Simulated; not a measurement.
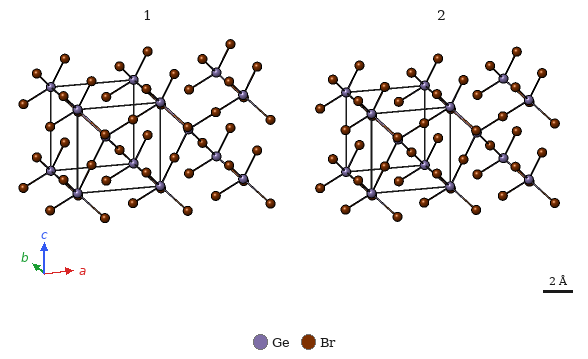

Two geometries of crystalline GeBr2 (built on the cuprite_224 type) (coarse preliminary run), drawn at one scale. One is the start of a relaxation, the other its converged end. The picture is a ball-and-stick view of the cell of the calculation, repeated 2 × 1 × 1 with one cell outlined, seen slightly off an axis.

Computed with an electronic-structure code, DFT PBE, scalar-relativistic, plane waves, PAW. (plane-wave cutoff 420 eV; k-point mesh 4 × 4 × 4; occupations gaussian; smearing width 0.1 eV; no spin polarisation; cell and atoms relaxed; force threshold 0.04 eV/Å; at most 70 steps)

### Which geometry has the lower energy?

Structure 1 is the relaxed one. Case: anti-cuprite type (Pn-3m, No. 224). Over 2 accepted moves (3 points after the start) the energy falls by 82.5 meV per atom. All forces vanish by symmetry, so only the cell relaxes. Pressure: 5.43 GPa at the start and 0.14 GPa at the end. At 1 point the geometry stayed and the basis and grid were re-selected for the new cell (energy shift of 0.5 meV per atom at most each time). No atom moves by more than 0.005 Å relative to the cell. The volume changes by +16.8 %, with a = b = c 5.795 → 6.103 Å (+5.3 %). Near-neighbour distances that change, for instance: Br–Ge 2.509 → 2.643 Å. The space group stays Pn-3m (No. 224).

Cost: the PBE cell relaxation behind this (6 atoms in its input) took 34 s (wall time) on one thread of Intel Xeon Platinum 8259CL (Skylake/Cascade Lake), with a peak memory of 0.5 GiB. Command: `dft run input.yaml --threads 1 --pin off --max-ram 2560MiB --backend cpu --events-out ev --progress --plain --runs-dir out`. The host was shared, so the time is rough. The program was a development build.
